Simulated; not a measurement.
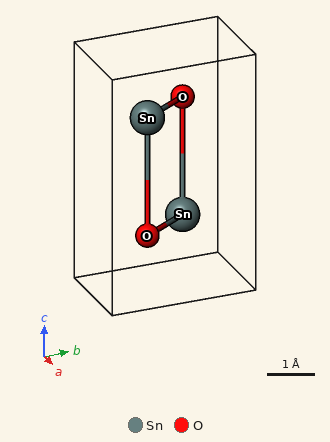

Figure 1. The input geometry (ball-and-stick view of the cell of the calculation, seen slightly off an axis). Near neighbours in the crystal (not all of them lie inside the picture): Sn has 5 O at 2.38 to 2.59 Å; O has 5 Sn at 2.38 to 2.59 Å.

SnO: GW calculation

The run: GW calculation of SnO (4 atoms in the cell). Method and program: G0W0 on PBE, plane waves, PAW, no spin polarisation.

The structure was built on a prototype by a generator. The geometry comes from this level: r2SCAN. It belongs to a series of runs on one base structure; here: bands and screening cutoff.

### The program's output
```
Engine: dft, aarch64-unknown-linux-gnu
Pseudopotentials: kind: paw
Pseudopotential: Sn, paw, valence charge 14, recommended cutoff 420 eV (normal), Sn.paw
Pseudopotential: O, paw, valence charge 6, recommended cutoff 420 eV (normal), O.paw
Functional definition: PBE
  parameter kappa = 0.804
  parameter beta = 0.06672455060314922
  exchange = pbe_x(kappa = kappa, mu = beta*pi^2/3)
  correlation = pbe_c(beta = beta)
Crystal: 4 atoms, lattice volume = 76.430 Å³
Basis set: ecut = 420 eV, 1481 PW (Γ)
Bands: 24, of which v1, the nominal top of the filled ones, is band 20 counted from 1 (19 counted from 0)
Symmetry: 24 space group operations
Space group: P63/mmc (ITA 194), of the structure as read, at distance tolerance 4.2e-5 Å
k-points: 21 of 144
Non-local potential: Sn, projectors of the file, l = 0: 2, l = 1: 2, l = 2: 2, l = 3: 2
Non-local potential: O, projectors of the file, l = 0: 2, l = 1: 2, l = 2: 1
PAW form: soft (Blöchl's): semilocal exchange-correlation on the pseudo side does not see the compensation charge
PAW one-centre angular grid: Sn, 590 points (default); XC on 64 Gauss nodes
PAW one-centre angular grid: O, 110 points (default); XC on 64 Gauss nodes
Initial density: superposition of atomic densities (neutral atoms: chi_scale 0, normalization atom), corrected by the library's trained network
Initial wavefunctions: pseudopotential atomic-orbital guess
Functional: x = pbe(κ = 0.804, μ = 0.2195149727645171), c = pbe(β = 0.06672455060314922)
SCF iter   1: F=—  HF=-13181.567379 eV  |F-HF|=—  |Δ(HF+E_count)|=         —  Δρ=6.73e-3  dr2=2.89e-2  ethr=1.77e-3  ⟨swp⟩=5.0  Hψ=1987  notcnv=0  defer=36
preconditioner: auto → Resta (q_TF=auto, 2.449 Å⁻¹)  ε∞=3.4  [insulator: Δε(μ)=0.352 eV  Ē_g=17.194 eV  n_scr=22 (ndim 8)  ℏωp=26.9 eV  f_vac=0.058  ε∞_Penn≈3.4]
SCF iter   2: F=—  HF=-13181.563912 eV  |F-HF|=—  |Δ(HF+E_count)|=   3.47e-3  Δρ=4.25e-3  dr2=1.01e-2  ethr=7.24e-5  ⟨swp⟩=2.0  Hψ=881  notcnv=0  defer=37
SCF iter   3: F=—  HF=-13181.562220 eV  |F-HF|=—  |Δ(HF+E_count)|=   1.69e-3  Δρ=1.43e-3  dr2=5.62e-4  ethr=2.54e-5  ⟨swp⟩=2.0  Hψ=662  notcnv=0  defer=39
SCF iter   4: F=—  HF=-13181.562862 eV  |F-HF|=—  |Δ(HF+E_count)|=   6.42e-4  Δρ=2.59e-4  dr2=6.08e-5  ethr=1.40e-6  ⟨swp⟩=2.6  Hψ=887  notcnv=0  defer=39
SCF iter   5: F=—  HF=-13181.562892 eV  |F-HF|=—  |Δ(HF+E_count)|=   2.99e-5  Δρ=8.32e-5  dr2=8.45e-6  ethr=1.52e-7  ⟨swp⟩=2.0  Hψ=921  notcnv=0
SCF iter   6: F=—  HF=-13181.562909 eV  |F-HF|=—  |Δ(HF+E_count)|=   1.73e-5  Δρ=5.89e-5  dr2=3.04e-6  ethr=2.11e-8  ⟨swp⟩=2.0  Hψ=681  notcnv=0  defer=24
SCF iter   7: F=-13181.562909 eV  HF=-13181.562909 eV  |F-HF|=4.41e-8  |Δ(HF+E_count)|=   5.89e-7  Δρ=9.20e-6  dr2=8.22e-8  ethr=2.50e-10  ⟨swp⟩=4.6  Hψ=2220  notcnv=0
SCF 1 converged in 7 iterations: F = -13181.562909 eV  dr2 = 8.22e-8
  greatest PAW one-centre occupation: 0.993 electrons in one spin orbital (limit 2), on the Sn atom at site 1 (counted from 0), in its partial waves of l = 2
```

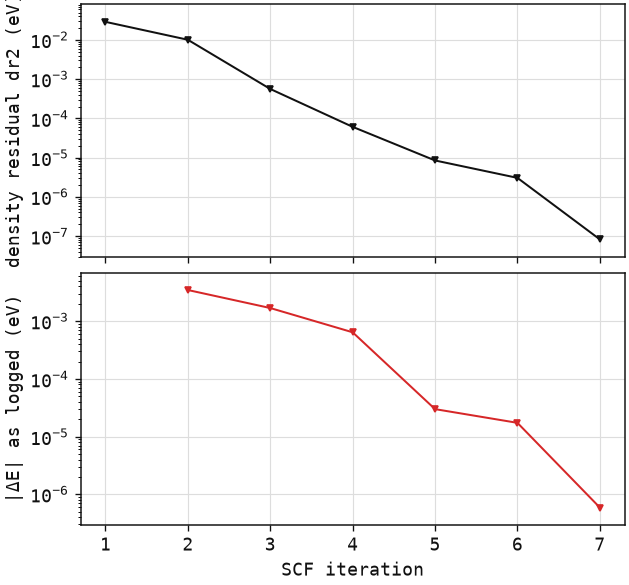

Figure 2. Convergence of the self-consistent field: density residual dr2 and size of the energy change against the SCF iteration. The residual falls at every step.

```
NSCF: frozen V_eff on 21 k-points
G₀W₀ screening: q 1/21
G₀W₀ screening: q 2/21 (q-point 17)
G₀W₀ screening: q 3/21 (q-point 5)
G₀W₀ screening: q 4/21 (q-point 8)
G₀W₀ screening: q 5/21 (q-point 14)
G₀W₀ screening: q 6/21 (q-point 16)
G₀W₀ screening: q 7/21 (q-point 18)
G₀W₀ screening: q 8/21 (q-point 4)
G₀W₀ screening: q 9/21 (q-point 6)
G₀W₀ screening: q 10/21 (q-point 7)
G₀W₀ screening: q 11/21 (q-point 9)
G₀W₀ screening: q 12/21 (q-point 11)
G₀W₀ screening: q 13/21
G₀W₀ screening: q 14/21 (q-point 15)
G₀W₀ screening: q 15/21 (q-point 20)
G₀W₀ screening: q 16/21 (q-point 10)
G₀W₀ screening: q 17/21 (q-point 12)
G₀W₀ screening: q 18/21 (q-point 2)
G₀W₀ screening: q 19/21
G₀W₀ screening: q 20/21 (q-point 21)
G₀W₀ screening: q 21/21 (q-point 3)
G₀W₀ self-energy: k 1/4
G₀W₀ self-energy: k 2/4
G₀W₀ self-energy: k 3/4
G₀W₀ self-energy: k 4/4
SCF converged after 7 iterations
Free energy (F): -13181.562909 eV
Harris-Foulkes:  -13181.562909 eV  (|F-HF|=4.41e-8)
Internal energy: -13181.562909 eV  (E = F + TS)
E sigma→0 (E₀):  -13181.562909 eV
Fermi energy:    9.262322 eV
--- Per-component energies (eV) ---
  E_band       = -215.812118
  E_kinetic    = 717.516444
  E_local      = -2599.889404  (includes V_loc(G=0)·N_el)
  E_nonlocal   = 29.912073
  E_hartree    = 1392.658080
  E_xc         = -914.754968
  E_vxc        = -381.944194  (∫ρ·V_xc dr)
  E_paw        = -8578.951355  (= ΣΔE_a)
  E_vpaw       = -766.729939  (= ΣTr[D̂ρ^β])
  E_aug_tail   = 0.004635  (compensation charges beyond the density's cutoff)
  E_ewald      = -3228.058414
  E_smearing   = -0.000000  (= −TS)
  E_closure    = 0.000000  (closes the sum)
  Σ components = -13181.562909   (vs F -13181.562909, Δ=0.00e0)
--- Band table (eV; the first three rows and the last of 21) ---
  k-point 0: bands = ["-12.8365", "-12.6602", "-12.6602", "-12.6114", "-12.6114", "-12.6083", "-12.6083", "-12.5991", "-12.5748", "-12.5748", "-9.7945", "-8.7945", "2.6453", "2.6849", "4.5424", "4.5424", "4.7047", "5.4013", "5.4013", "5.6725", "12.3271", "12.4321", "12.4321", "13.2436"]
  k-point 1: bands = ["-12.7902", "-12.6621", "-12.6621", "-12.6271", "-12.6271", "-12.6193", "-12.5969", "-12.5969", "-12.5693", "-12.5693", "-9.6834", "-8.9760", "2.2134", "2.2989", "4.6811", "4.6811", "5.2944", "5.2944", "5.8798", "6.3822", "11.8296", "12.3704", "12.3704", "12.9430"]
  k-point 2: bands = ["-12.6919", "-12.6919", "-12.6522", "-12.6522", "-12.6522", "-12.6522", "-12.5758", "-12.5758", "-12.5758", "-12.5758", "-9.3646", "-9.3646", "1.9809", "1.9809", "5.0031", "5.0031", "5.0031", "5.0031", "7.1212", "7.1212", "11.8347", "11.8347", "12.4894", "12.4894"]
  k-point 20: bands = ["-12.6879", "-12.6879", "-12.6546", "-12.6546", "-12.6279", "-12.6279", "-12.5900", "-12.5900", "-12.5825", "-12.5825", "-9.0987", "-9.0987", "0.9090", "0.9090", "3.6677", "3.6677", "5.7638", "5.7638", "9.2623", "9.2623", "9.6729", "9.6729", "11.5902", "11.5902"]
--- G₀W₀: contour deformation, 7 samples at zero and on the imaginary axis and 2 off it, 144 q-points, 124 empty bands' worth ---
  eigenvalues of the whole cell's RPA ε∞ on this k-mesh (on a slab, of 1 + 4πα/V) = 34.8421, 34.8421, 68.9896; static W/v taken at q = 0 is 0.021388
  gw.qp_kpoints: band_edges: 4 of 21 stored k-points solved, in 1 pass; an edge of the gap read off the rows below is read off those points alone
    valence top: of the k-points left out ik 19 came nearest to being solved in a further pass, in band 20 (counted from 1, as in the quasiparticle table): it holds the edge there only if its correction is more favourable than any solved in that band by at least 0.706 eV; those differ by 0.351 eV
    conduction bottom: of the k-points left out ik 8 came nearest to being solved in a further pass, in band 21 (counted from 1, as in the quasiparticle table): it holds the edge there only if its correction is more favourable than any solved in that band by at least 0.503 eV; those differ by 0.221 eV
    ik  band        ε_KS         Σx   Σc(E_QP)       V_xc       Z   E_QP_lin       E_QP  E_QP is
    10    19      7.4003   -18.6151     2.2042   -16.4492  0.6572     7.4388     7.4387  root
    10    20      7.9538   -17.6198     1.4768   -16.1435  0.6771     7.9542     7.9542  root
    10    21     10.0223   -12.3338    -2.6722   -15.3095  0.6916    10.3367    10.3259  root
    10    22     11.1092   -11.2480    -3.3881   -14.9118  0.6739    11.3966    11.3849  root
    11    19      8.1724   -17.7058     1.5047   -16.2675  0.6813     8.2387     8.2388  root
    11    20      8.1724   -17.7058     1.5047   -16.2675  0.6813     8.2387     8.2388  root
    11    21     10.0438   -13.3961    -2.5425   -16.2580  0.6892    10.3779    10.3633  root
    11    22     10.0438   -13.3961    -2.5425   -16.2580  0.6892    10.3779    10.3633  root
    17    19      8.5411   -18.6554     1.4766   -17.3350  0.6862     8.6959     8.6973  root
    17    20      8.5411   -18.6554     1.4766   -17.3350  0.6862     8.6959     8.6973  root
    17    21      9.9622   -12.1704    -2.6772   -15.0934  0.7008    10.2144    10.2080  root
    17    22      9.9622   -12.1704    -2.6772   -15.0934  0.7008    10.2144    10.2080  root
    20    19      9.2623   -21.4785     1.6188   -20.2114  0.6794     9.6076     9.6141  root
    20    20      9.2623   -21.4785     1.6188   -20.2114  0.6794     9.6076     9.6141  root
    20    21      9.6729    -9.1566    -3.1639   -12.4191  0.7255     9.7722     9.7715  root
    20    22      9.6729    -9.1566    -3.1639   -12.4191  0.7255     9.7722     9.7715  root
```

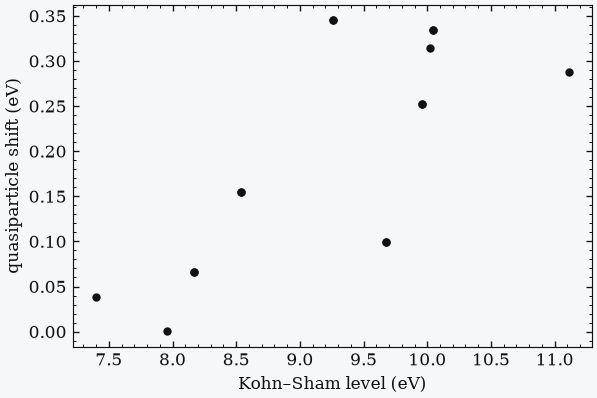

Figure 3. Quasiparticle corrections (linearised) against the Kohn–Sham levels, for the bands and k-points computed. On this mesh the gap goes from 0.41 to 0.16 eV.

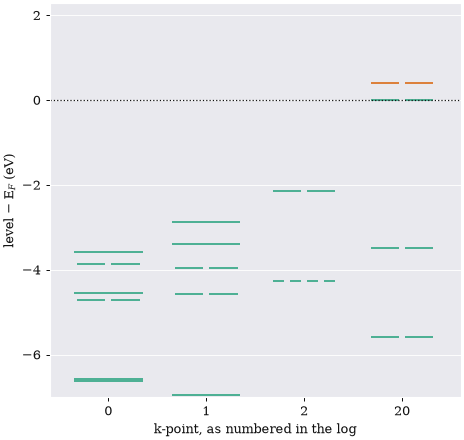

Figure 4. Kohn–Sham levels near the Fermi level (dotted) at the few k-points that the log prints; levels within 0.02 eV of each other stand side by side. Among these points the highest filled and lowest empty levels are 0.41 eV apart, which is the gap on the mesh.

The run was set up as follows.

### The input
```yaml
crystal:
  lattice:
    - [4.125499321, 0.0, 0.0]
    - [-2.0627496605, 3.5727872153, 0.0]
    - [0.0, 0.0, 5.1854029602]
  atoms:
    - { symbol: Sn, position: [0.3333333333, 0.6666666667, 0.25] }
    - { symbol: Sn, position: [0.6666666667, 0.3333333333, 0.75] }
    - { symbol: O, position: [0.6666666667, 0.3333333333, 0.25] }
    - { symbol: O, position: [0.3333333333, 0.6666666667, 0.75] }
kpoints:
  mp_grid: { grid: [6, 6, 4] }
hamiltonian:
  xc: pbe
scf:
  occupations: { method: fixed }
gw:
  n_empty_bands: 124
  ecut_chi: 80
  qp_bands: [v2, c2]
  qp_kpoints: band_edges
  screening: { model: contour_deformation }
```

Run as:
```bash
dft run input.yaml --threads 2 --pin off --max-ram 3686MiB --backend cpu --events-out ev --progress --plain --runs-dir out
```

### Key numbers

- outcome: converged
- space group (tolerance 0.01 Å): P6₃/mmc (194)
- electrons treated: 40
- free energy: −13181.5629 eV
- Fermi energy: 9.262 eV
- gap on the k-point mesh: 0.41 eV
- quasiparticle gap on the mesh: 0.16 eV
- hardware: 2 threads of Arm Neoverse V1, 24 GiB of memory available, shared host
- wall time: 95 s (CPU time 3.1 min)
- peak memory: 0.44 GiB

### Notes

The GW levels are not extrapolated in basis or mesh.
